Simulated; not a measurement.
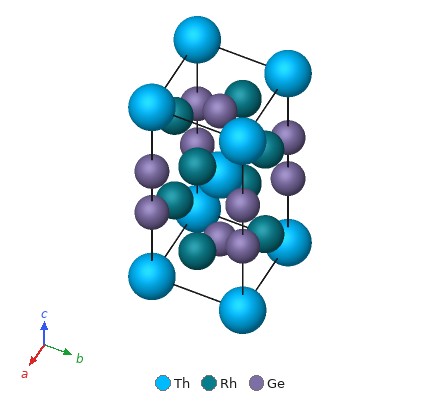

The structure, seen along [211]; the drawing may span several cells.

Structure (in its standard cell), the end point of a relaxation at fixed volume with DFT PBEsol, scalar-relativistic, plane waves, PAW:

```cif
data_structure
_symmetry_space_group_name_H-M 'I4/mmm'
_symmetry_Int_Tables_number 139
_cell_length_a 4.1344
_cell_length_b 4.1344
_cell_length_c 10.3385
_cell_angle_alpha 90.000
_cell_angle_beta 90.000
_cell_angle_gamma 90.000
_cell_volume 176.72
loop_
_atom_site_label
_atom_site_type_symbol
_atom_site_symmetry_multiplicity
_atom_site_Wyckoff_symbol
_atom_site_fract_x
_atom_site_fract_y
_atom_site_fract_z
_atom_site_occupancy
Th1 Th 2 a 0.00000 0.00000 0.00000 1
Rh1 Rh 4 d 0.00000 0.50000 0.25000 1
Ge1 Ge 4 e 0.00000 0.00000 0.37867 1
```

Predict the [211] zone-axis pattern (300 kV, kinematic, B = 0.5 Å²).

Answer. The spots form an oblique net (close to centred rectangular) whose two shortest vectors correspond to d = 3.84 Å and 1.63 Å, 79.0° apart. They are 0 1 -1 and -2 1 3. The pattern has symmetry 2. The lattice centring (I) removes all reflections that break h + k + l = 2n.

Strongest reflections with d > 0.80 Å, one of each family (|F|² from tabulated Gaussian fits of the electron scattering factors, times a small damping for the curvature of the Ewald sphere):

```tsv
hkl	d (Å)	I (strongest = 100)
2 -1 -3	1.629	100
2 -4 0	0.924	86
2 0 -4	1.614	78
2 1 -5	1.378	77
0 3 -3	1.280	56
4 0 -8	0.807	53
```

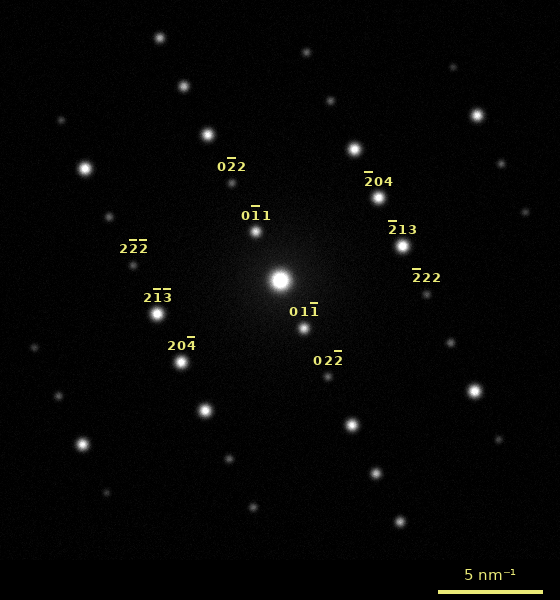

Calculated pattern, seen from the source side with [211] pointing towards the source.

The PBEsol fixed-volume relaxation behind this (5 atoms in its input) took 8.4 s of wall time on 8 threads (processor not recorded). The command was `dft run input.yaml --threads 8 --pin off --max-ram 12288MiB --backend cpu --events-out ev --progress --plain --runs-dir out`. The program was a development build.
